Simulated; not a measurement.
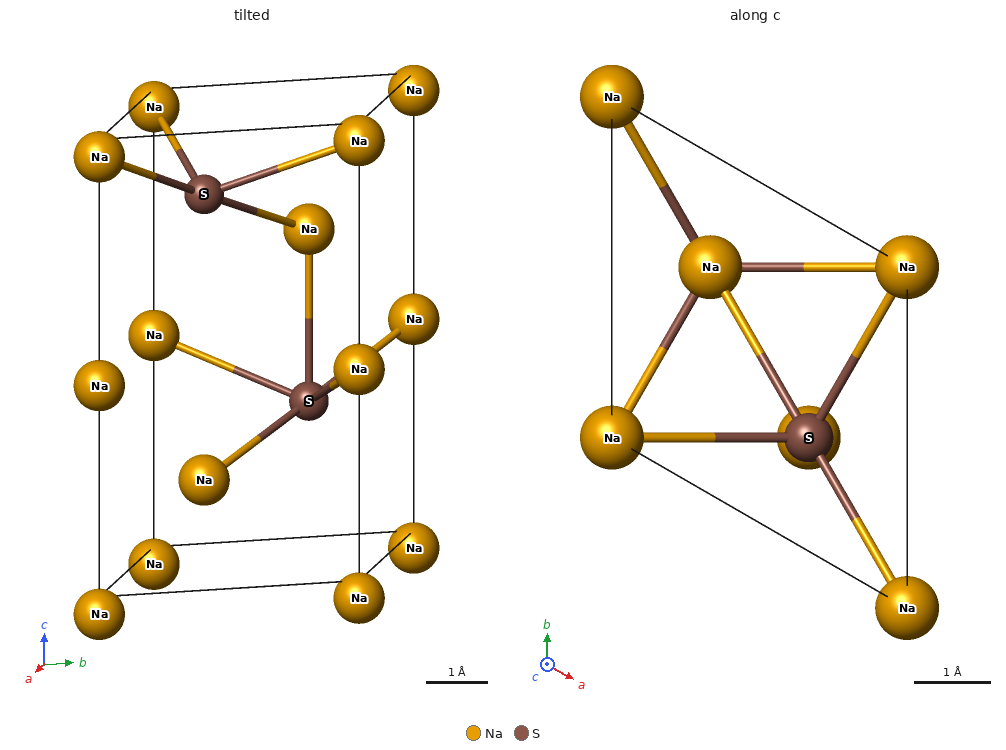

The image is a ball-and-stick drawing of a crystal, viewed slightly off an axis and along the c axis. The conventional unit cell is outlined; an atom on or near a face, edge or corner is repeated at each equivalent position. Cell: a = 4.54 Å, b = 4.54 Å, c = 7.72 Å, α = 90.00°, β = 90.00°, γ = 120.00°.

The model was built from a structure based on an entry of the Crystallography Open Database. Earlier steps of the study may have refined or changed the cell and positions. It went into a calculation with the program.

Characterise what is shown.

Answer. This is Na$_{2}$S. Its lattice is primitive hexagonal, its space group P6_3mc (No. 186). With Z = 2, the cell contains 4 Na, 2 S. The neighbours of S are seven Na at about 2.8 to 2.9 Å. Na takes two kinds of site: 2a with three S in a trigonal pyramidal arrangement at about 2.8 Å; 2b with four S in a tetrahedral arrangement at about 2.8 to 2.9 Å. The bonds build a three-dimensional framework.

Method used: DFT PBE, scalar-relativistic, plane waves, PAW. It ran with a kinetic-energy cutoff of 420 eV, the zone sampled with 6×6×4 points, Gaussian smearing of 0.02 eV, no spin polarisation.

What does the calculation say: metal or gapped?

Answer. A semiconductor at this level, with a gap of 2.09 eV, direct.

State the Bader charges by element.

Answer. Na +0.81 e; S -1.61 e.

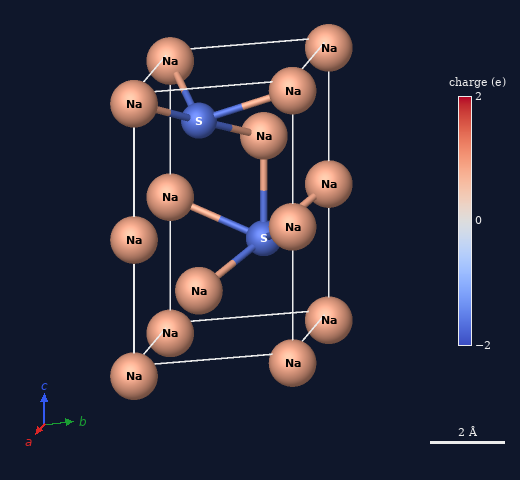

The atoms coloured by those charges. The run's cell of 6 atoms is drawn.

Do the forces and the stress vanish for this geometry?

Answer. Yes. All forces vanish to within 0.01 eV/Å. The pressure is 0.0 GPa, close to zero.

Run time: the PBE single point behind this (6 atoms in its input) took 1.7 min on one thread of Arm Neoverse V1, with a peak memory of 0.57 GiB. Command: `dft run input.yaml --threads 1 --pin off --max-ram 2560MiB --backend cpu --events-out ev --progress --plain --runs-dir out`. The host was shared, and the program was a development build.
